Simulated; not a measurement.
## CdTe: band-structure calculation

- system: CdTe (Imm2, 2 atoms in the cell)
- method: DFT, r2SCAN, plane waves, PAW, no spin polarisation

The structure was built on a prototype by a generator. The geometry comes from this level: r2SCAN (a point of a series of strains). It belongs to a series of runs on one base structure; here: shear_xy strain +1.0%. Figures and captions count atoms from 1; the log counts them from 0 in places.

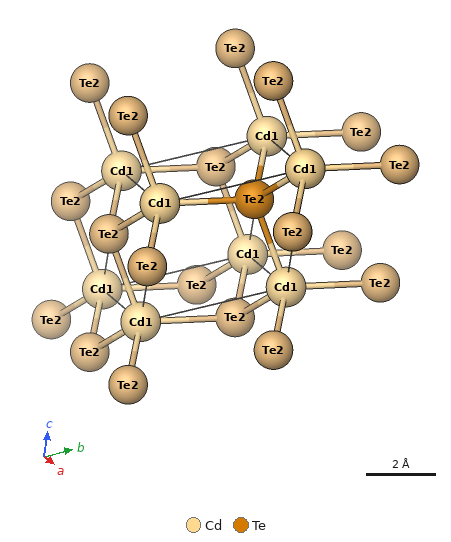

Fig. 1: The structure as given in the input (ball-and-stick view of the reduced cell, seen slightly off an axis; neighbours outside the cell are drawn fainter; atoms are numbered from 1 in the order of the input).

The input
```yaml
crystal:
  lattice:
    - [0.0163997756, 3.2799551159, 3.2799551159]
    - [3.2799551159, 0.0163997756, 3.2799551159]
    - [3.2963548915, 3.2963548915, 0.0]
  atoms:
    - { symbol: Cd, position: [0.0009837482, 0.0009837482, -0.0009837482] }
    - { symbol: Te, position: [0.2490162518, 0.2490162518, 0.2509837482] }
kpoints:
  mp_grid: { grid: [6, 6, 6] }
  band_path:
    path:
      - [0.0, 0.0, 0.0]
      - [-0.5, -0.5, 0.0]
      - [-0.375, -0.375, 0.25]
      - [-0.375, 0.0, 0.375]
      - [0.0, 0.0, 0.5]
      - [-0.5, -0.25, 0.25]
    npoints: 1
hamiltonian:
  xc: r2scan
scf:
  occupations: { method: fixed }
  n_extra_bands: 4
output:
  forces: true
  stress: true
  eigenvalues: true
  write_density: true
  write_potential: true
  elf: true
  volumetric_format: npy
```

Run on 4 threads of Intel Xeon (Granite Rapids), 12 GiB of memory available, shared host.

Launched with:
```bash
dft run input.yaml --threads 4 --pin off --max-ram 4608MiB --backend cpu --events-out ev --progress --plain --runs-dir out
```

Output
```
scf.n_extra_bands = 4 over 18 filled bands (N_el = 36.0): the run solves 22 bands
Engine: dft, x86_64-unknown-linux-gnu
Pseudopotentials: kind: paw
Pseudopotential: Cd, paw, valence charge 20, recommended cutoff 500 eV (meta_gga), Cd.paw
Pseudopotential: Te, paw, valence charge 16, recommended cutoff 500 eV (meta_gga), Te.paw
Functional definition: r2SCAN
  parameter k0 = 0.174
  parameter k1 = 0.065
  parameter a1 = 4.9479
  exchange = r2scan_x(k0 = k0, k1 = k1, a1 = a1)
  correlation = r2scan_c
Crystal: 2 atoms, lattice volume = 70.570 Å³
Basis set: ecut = 500 eV, 1811 PW (Γ), exchange–correlation on 144×144×144 points (64 copies of the dense FFT grid, shifted against one another)
Bands: 22, of which v1, the nominal top of the filled ones, is band 18 counted from 1 (17 counted from 0)
Symmetry: 4 space group operations
Space group: Imm2 (ITA 44), of the structure as read, at distance tolerance 4.1e-5 Å
k-points: 46 of 216 (time reversal used)
Non-local potential: Cd, projectors of the file, l = 0: 3, l = 1: 2, l = 2: 2, l = 3: 1
Non-local potential: Te, projectors of the file, l = 0: 2, l = 1: 2, l = 2: 2, l = 3: 2
PAW form: soft (Blöchl's): semilocal exchange-correlation on the pseudo side does not see the compensation charge
PAW frozen core: Cd, regenerated for the run's functional (the file was generated under x = pbe(κ = 0.804, μ = 0.2195149727645171), c = pbe(β = 0.06672455060314922))
PAW frozen core: Te, regenerated for the run's functional (the file was generated under x = pbe(κ = 0.804, μ = 0.2195149727645171), c = pbe(β = 0.06672455060314922))
PAW one-centre angular grid: Cd, 590 points (default); XC on 160 Gauss nodes
PAW one-centre angular grid: Te, 590 points (default); XC on 160 Gauss nodes
Initial density: superposition of atomic densities (neutral atoms: chi_scale 0, normalization atom), corrected by the library's trained network
Initial wavefunctions: pseudopotential atomic-orbital guess
Functional: x = r2scan, c = r2scan; τ floored in thin density (d = 2e-4 eV/Å³)
SCF iter   1: F=—  HF=-15264.129508 eV  |F-HF|=—  |Δ(HF+E_count)|=         —  Δρ=4.40e-3  dr2=8.31e-3  dr2_τ=1.07e-2  ethr=1.77e-3  ⟨swp⟩=5.0  Hψ=3965  notcnv=0  defer=85
preconditioner: auto → none  [insulator: Δε(μ)=1.089 eV  Ē_g=11.920 eV  n_scr=14 (ndim 8)  ℏωp=18.8 eV  f_vac=0.199  ε∞_Penn≈3.5]
SCF iter   2: F=—  HF=-15264.135237 eV  |F-HF|=—  |Δ(HF+E_count)|=   5.73e-3  Δρ=2.23e-3  dr2=1.50e-3  dr2_τ=3.36e-4  ethr=2.31e-5  ⟨swp⟩=3.9  Hψ=2414  notcnv=0  defer=92
SCF iter   3: F=—  HF=-15264.135874 eV  |F-HF|=—  |Δ(HF+E_count)|=   6.37e-4  Δρ=1.01e-3  dr2=3.60e-4  dr2_τ=4.11e-5  ethr=4.16e-6  ⟨swp⟩=2.0  Hψ=1472  notcnv=0  defer=92
SCF iter   4: F=—  HF=-15264.136038 eV  |F-HF|=—  |Δ(HF+E_count)|=   1.64e-4  Δρ=8.97e-5  dr2=4.50e-6  dr2_τ=3.20e-7  ethr=1.00e-6  ⟨swp⟩=2.0  Hψ=1932  notcnv=0  defer=92
SCF iter   5: F=—  HF=-15264.136015 eV  |F-HF|=—  |Δ(HF+E_count)|=   2.29e-5  Δρ=2.60e-5  dr2=2.17e-7  dr2_τ=1.85e-8  ethr=1.25e-8  ⟨swp⟩=2.1  Hψ=1769  notcnv=0  defer=47
SCF iter   6: F=-15264.136015 eV  HF=-15264.136015 eV  |F-HF|=6.17e-9  |Δ(HF+E_count)|=   1.89e-7  Δρ=5.98e-6  dr2=8.98e-9  dr2_τ=1.13e-9  ethr=2.78e-10  ⟨swp⟩=12.0  Hψ=7680  notcnv=0
SCF 1 converged in 6 iterations: F = -15264.136015 eV  dr2 = 8.98e-9
  greatest PAW one-centre occupation: 1.001 electrons in one spin orbital (limit 2), on the Cd atom at site 0 (counted from 0), in its partial waves of l = 1
NSCF: frozen V_eff on 6 k-points
SCF converged after 6 iterations
Free energy (F): -15264.136015 eV
Harris-Foulkes:  -15264.136015 eV  (|F-HF|=6.17e-9)
Internal energy: -15264.136015 eV  (E = F + TS)
E sigma→0 (E₀):  -15264.136015 eV
Fermi energy:    6.731635 eV
--- Per-component energies (eV) ---
  E_band       = -842.043077
  E_kinetic    = 685.236932
  E_local      = -5500.445390  (includes V_loc(G=0)·N_el)
  E_nonlocal   = -275.662516
  E_hartree    = 2767.691140
  E_xc         = -283.199210
  E_vxc        = -357.246639  (∫ρ·V_xc dr)
  E_paw        = -8793.030842  (= ΣΔE_a)
  E_vpaw       = -953.527588  (= ΣTr[D̂ρ^β])
  E_aug_tail   = -0.000033  (compensation charges beyond the density's cutoff)
  E_vtau       = 24.220449  (kinetic-family band-sum trace: ∫τ·v_τ [+ j·A + Jᵃ·Aᵃ] dr)
  E_ewald      = -3864.446181
  E_core_change = -0.279915  (= ΣΔE_core)
  E_smearing   = -0.000000  (= −TS)
  E_closure    = 0.000000  (closes the sum)
  Σ components = -15264.136015   (vs F -15264.136015, Δ=0.00e0)
--- Forces (eV/Å), atoms counted from 1 ---
  atom   1  Cd    -0.00000000    -0.00000000     0.00016848
  atom   2  Te     0.00000000     0.00000000    -0.00016537
  max |Σ_I F_I| component: 3.11e-6 eV/Å
--- Stress (GPa, compression-positive) ---
       -0.028093      -0.199127       0.000000
       -0.199127      -0.028093      -0.000000
        0.000000      -0.000000      -0.029293
  P = ⅓ Tr σ = -0.0285 GPa (-0.285 kbar)
--- Band table (eV; the first three rows and the last of 46) ---
  k-point 0: bands = ["-98.1565", "-58.3088", "-58.3088", "-58.3087", "-29.9806", "-29.9798", "-29.9786", "-29.9696", "-29.9694", "-4.6034", "-1.7726", "-1.7719", "-1.7712", "-1.5204", "-1.5203", "6.6806", "6.7051", "6.7316", "7.8662", "11.7375", "11.7834", "11.8278"]
  k-point 1: bands = ["-98.1565", "-58.3088", "-58.3088", "-58.3087", "-29.9806", "-29.9797", "-29.9785", "-29.9695", "-29.9694", "-4.5098", "-1.7545", "-1.7538", "-1.6853", "-1.5214", "-1.5209", "5.0612", "6.4873", "6.5208", "8.9143", "11.8080", "12.1023", "12.1482"]
  k-point 2: bands = ["-98.1565", "-58.3089", "-58.3088", "-58.3088", "-29.9806", "-29.9796", "-29.9783", "-29.9695", "-29.9693", "-4.3243", "-1.7235", "-1.7233", "-1.5182", "-1.5170", "-1.4084", "3.2393", "6.1291", "6.1609", "9.0450", "12.3842", "12.4021", "13.2713"]
  k-point 45: bands = ["-98.1565", "-58.3089", "-58.3089", "-58.3088", "-29.9803", "-29.9800", "-29.9780", "-29.9695", "-29.9691", "-4.1198", "-1.6194", "-1.6161", "-1.6112", "-1.4919", "-1.0288", "2.5442", "4.8851", "4.9678", "9.6169", "9.7623", "15.9353", "16.3344"]
```

File bands.tsv
```
# k_distance	band_0	band_1	band_2	band_3	band_4	band_5	band_6	band_7	band_8	band_9	band_10	band_11	band_12	band_13	band_14	band_15	band_16	band_17	band_18	band_19	band_20	band_21
# fermi_ev = 6.731635
# lock_threshold_ev = 1e-6
# [0, 0, 0] at k_distance = 0.000000
# [-0.5, -0.5, 0] at k_distance = 0.957816
# [-0.375, -0.375, 0.25] at k_distance = 1.294770
# [-0.375, 0, 0.375] at k_distance = 1.883280
# [0, 0, 0.5] at k_distance = 2.471790
# [-0.5, -0.25, 0.25] at k_distance = 3.149081
# levels_relative_to = fermi_ev
# free_energy_ev = -15264.136015
# largest_residual_norms_ev = 4.798e-4 3.830e-4 3.753e-4 3.666e-4 4.019e-4 3.596e-4 3.760e-4 3.761e-4 4.693e-4 1.659e-3 7.506e-4 7.175e-4 5.879e-4 6.496e-4 1.379e-3 1.480e-3 7.699e-4 8.598e-4 1.346e-3 1.387e-3 1.966e-3 1.800e-3
0.000000	-104.888179	-65.040477	-65.040419	-65.040369	-36.712276	-36.711430	-36.710193	-36.701187	-36.701007	-11.335048	-8.504204	-8.503564	-8.502801	-8.251988	-8.251921	-0.050996	-0.026542	0.000000	1.134577	5.005885	5.051772	5.096159
0.957816	-104.888147	-65.040502	-65.040493	-65.040392	-36.711908	-36.711681	-36.709614	-36.701129	-36.700753	-10.851455	-8.350997	-8.347692	-8.342853	-8.223517	-7.760395	-4.187391	-1.846582	-1.763802	2.885271	3.030667	9.203684	9.602793
1.294770	-104.888152	-65.040497	-65.040479	-65.040408	-36.711891	-36.711620	-36.709701	-36.701051	-36.700862	-10.863042	-8.390327	-8.374045	-8.293610	-8.238379	-7.727244	-4.083337	-2.489424	-1.458798	3.288616	4.717944	7.749464	7.897806
1.883280	-104.888156	-65.040527	-65.040452	-65.040408	-36.712209	-36.711003	-36.710029	-36.701163	-36.700704	-10.861706	-8.392130	-8.372693	-8.292912	-8.238786	-7.723022	-4.077465	-2.472623	-1.496529	3.223183	4.796781	7.725956	7.902680
2.471790	-104.888157	-65.040487	-65.040466	-65.040399	-36.712251	-36.711204	-36.709912	-36.701052	-36.700948	-10.965738	-8.442898	-8.442257	-8.244847	-8.243171	-7.907467	-4.309397	-0.760078	-0.729149	2.210107	5.615225	5.624116	7.344205
3.149081	-104.888152	-65.040517	-65.040467	-65.040404	-36.711989	-36.711385	-36.709844	-36.701054	-36.700815	-10.852845	-8.386074	-8.378782	-8.278522	-8.250570	-7.688977	-4.051495	-2.261764	-2.108127	4.511603	4.931597	6.029041	6.706629
```

File rho_z.tsv
```
# z_ang	rho[e/angstrom^3]
# format = dft-planar-average/11
# lattice	0.016399776	3.279955116	3.279955116
# lattice	3.279955116	0.016399776	3.279955116
# lattice	3.296354892	3.296354892	0.000000000
# sites	2
# site	48	0.000000000	0.000000000	0.006453300
# site	52	1.648177446	1.648177446	1.633524258
0.000000	1.221419e0
0.129493	1.195671e0
0.258986	1.096101e0
0.388479	9.681238e-1
0.517972	8.615423e-1
0.647465	8.081606e-1
0.776958	8.112412e-1
0.906451	8.483528e-1
1.035944	8.839572e-1
1.165437	8.850432e-1
1.294930	8.335747e-1
1.424424	7.313213e-1
1.553917	5.960585e-1
1.683410	4.533676e-1
1.812903	3.276286e-1
1.942396	2.339919e-1
2.071889	1.742567e-1
2.201382	1.388924e-1
2.330875	1.154223e-1
2.460368	9.692132e-2
2.589861	8.213364e-2
2.719354	7.091724e-2
2.848847	6.294514e-2
2.978340	5.815958e-2
3.107833	5.672727e-2
3.237326	5.938987e-2
3.366819	6.774161e-2
3.496312	8.494923e-2
3.625805	1.173966e-1
3.755298	1.755139e-1
3.884791	2.715421e-1
4.014285	4.134857e-1
4.143778	5.980203e-1
4.273271	8.061796e-1
4.402764	1.004606e0
4.532257	1.153873e0
```

File v_z.tsv
```
# z_ang	v_es[eV]	v_tot[eV]
# format = dft-planar-average/11
# xc	r2scan
# density_cutoff_ev	2000
# datasets	Cd=:simpson_from_first_knot:soft:shift=0	Te=:simpson_from_first_knot:soft:shift=0
# lattice	0.016399776	3.279955116	3.279955116
# lattice	3.279955116	0.016399776	3.279955116
# lattice	3.296354892	3.296354892	0.000000000
# sites	2
# site	48	0.000000000	0.000000000	0.006453300
# site	52	1.648177446	1.648177446	1.633524258
0.000000	2.950663e0	-8.559584e0
0.129493	2.288833e0	-9.523778e0
0.258986	1.911435e0	-1.006972e1
0.388479	1.948078e0	-1.008257e1
0.517972	2.432218e0	-9.566021e0
0.647465	3.316877e0	-8.567631e0
0.776958	4.486056e0	-7.198662e0
0.906451	5.759534e0	-5.667648e0
1.035944	6.911281e0	-4.223880e0
1.165437	7.721786e0	-3.095283e0
1.294930	8.057752e0	-2.436993e0
1.424424	7.952055e0	-2.213773e0
1.553917	7.599980e0	-2.200255e0
1.683410	7.230299e0	-2.156408e0
1.812903	7.025265e0	-1.898249e0
1.942396	7.107109e0	-1.335328e0
2.071889	7.517342e0	-4.698524e-1
2.201382	8.205457e0	6.704742e-1
2.330875	9.019169e0	1.926752e0
2.460368	9.750673e0	3.032614e0
2.589861	1.025124e1	3.851586e0
2.719354	1.053183e1	4.396120e0
2.848847	1.066147e1	4.703547e0
2.978340	1.066373e1	4.821360e0
3.107833	1.054814e1	4.738649e0
3.237326	1.031613e1	4.456101e0
3.366819	9.939457e0	4.037680e0
3.496312	9.385579e0	3.366049e0
3.625805	8.691051e0	2.285662e0
3.755298	7.932490e0	9.051656e-1
3.884791	7.175247e0	-5.855486e-1
4.014285	6.448198e0	-2.098585e0
4.143778	5.753382e0	-3.553716e0
4.273271	5.079805e0	-4.909817e0
4.402764	4.414160e0	-6.177957e0
4.532257	3.705885e0	-7.394586e0
```

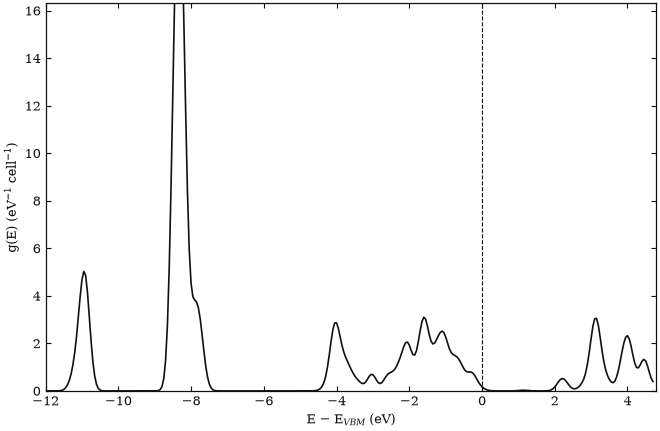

Fig. 2: Density of states (the curve is built from the levels of the k mesh with Gaussians 0.3 eV wide, which also blur the band edges), with energies from the valence-band top. There is a gap of 1.13 eV on the k-point mesh. Small ripples come from the finite k-point mesh.

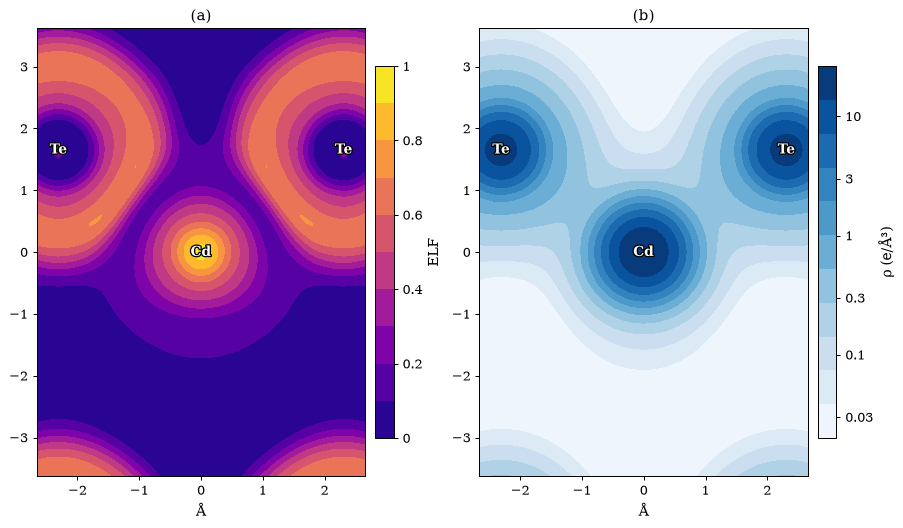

Fig. 3: (a) ELF; (b) valence pseudo-density on the (010) plane of the conventional cell. The section cuts through Cd and Te sites. Cd–Te (2.84 Å): ρ is about 0.34 e/Å³ halfway; the ELF is about 0.50 at the midpoint. Away from the nuclei the density in this plane falls to 0.007 e/Å³ at its lowest. The strong features right at Cd lie inside the PAW spheres (semicore, d or f shells) and say nothing about bonding. In a PAW calculation such maps are meaningful between the atoms, not at the nuclei.

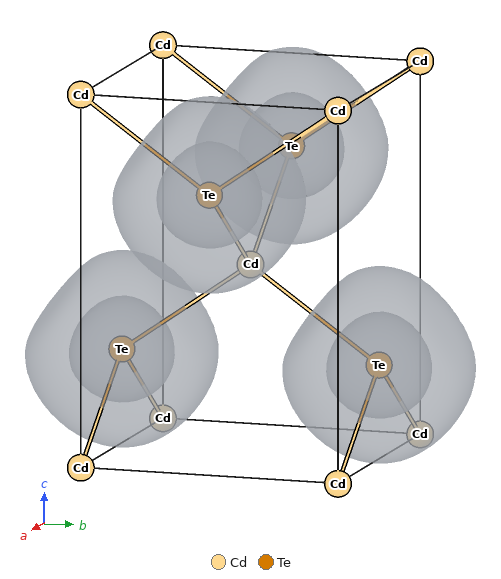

Fig. 4: Isosurface of the electron localisation function at 0.5 (grey), seen slightly off an axis. Only the valence region is drawn (cores and ρ < 0.01 e/Å³ removed). Sticks mark near contacts. The outline is the cell set on symmetry axes. Values along some short contacts: Cd–Te (2.84 Å): the ELF is about 0.50 at the midpoint.

Key numbers

```json
{"quantity": "outcome", "value": "converged"}
{"quantity": "space group (tolerance 0.01 Å)", "value": "Imm2 (44)"}
{"quantity": "electrons treated", "value": "36"}
{"quantity": "free energy", "value": "−15264.1360 eV"}
{"quantity": "Fermi energy", "value": "6.732 eV"}
{"quantity": "gap on the k-point mesh", "value": "1.13 eV"}
{"quantity": "pressure", "value": "−0.03 GPa"}
{"quantity": "largest force (length of the vector)", "value": "under 0.001 eV/Å"}
{"quantity": "wall time", "value": "2.3 s (CPU time 8.5 s)"}
{"quantity": "peak memory", "value": "0.66 GiB"}
```

Remarks

Spin-orbit coupling is left out, which matters for Te.
